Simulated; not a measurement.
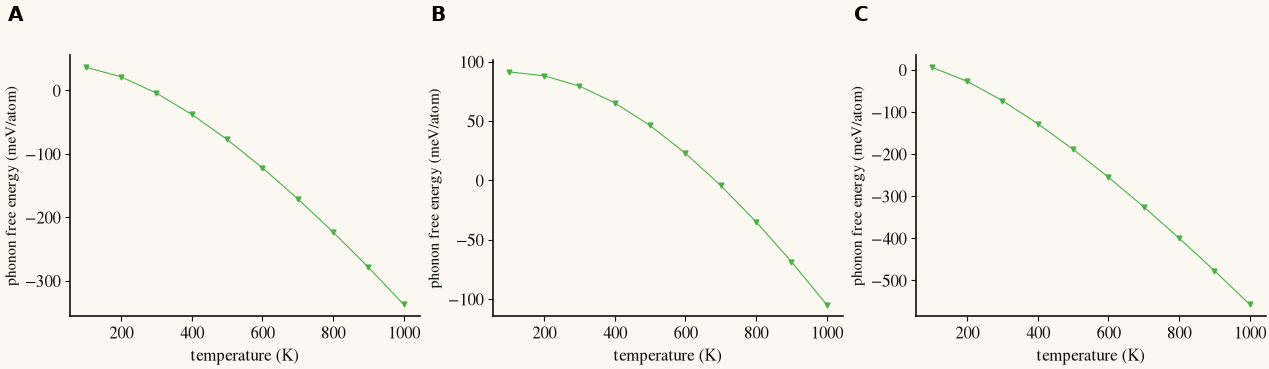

Each panel shows the phonon free energy against temperature for one of these solids: CaTl, Pm-3m (No. 221), 27.9 Å³/atom; ScB₂, P6/mmm (No. 191), 9.8 Å³/atom; YSi₂, P6/mmm (No. 191), 18.6 Å³/atom.

Method: plane-wave density functional theory, PAW datasets, Gaussian smearing 0.15 eV: harmonic lattice thermodynamics at fixed volume from displacements in the supercell given; kB is Boltzmann's constant. Level: PBEsol, no spin polarisation.

> Which panel belongs to which solid?

A is YSi₂ (phonon free energy from −337 meV/atom to 37 meV/atom); B is ScB₂ (phonon free energy from −105 meV/atom to 91 meV/atom); C is CaTl (phonon free energy from −557 meV/atom to 6 meV/atom).

For CaTl, limits of the calculation: a metal or a gap under 0.1 eV, low and unstable modes depend on mesh and smearing.

For ScB₂, limits of the calculation: a metal or a gap under 0.1 eV, low and unstable modes depend on mesh and smearing.

For YSi₂, limits of the calculation: a metal or a gap under 0.1 eV, low and unstable modes depend on mesh and smearing.

Time and hardware: 3 timed runs behind this (PBEsol phonon) took 23 s to 4.1 min of wall time each, on 4 threads of Arm Neoverse V1 or Intel Xeon 6975P-C (Granite Rapids). The hosts were shared with other jobs. The program was a development build.
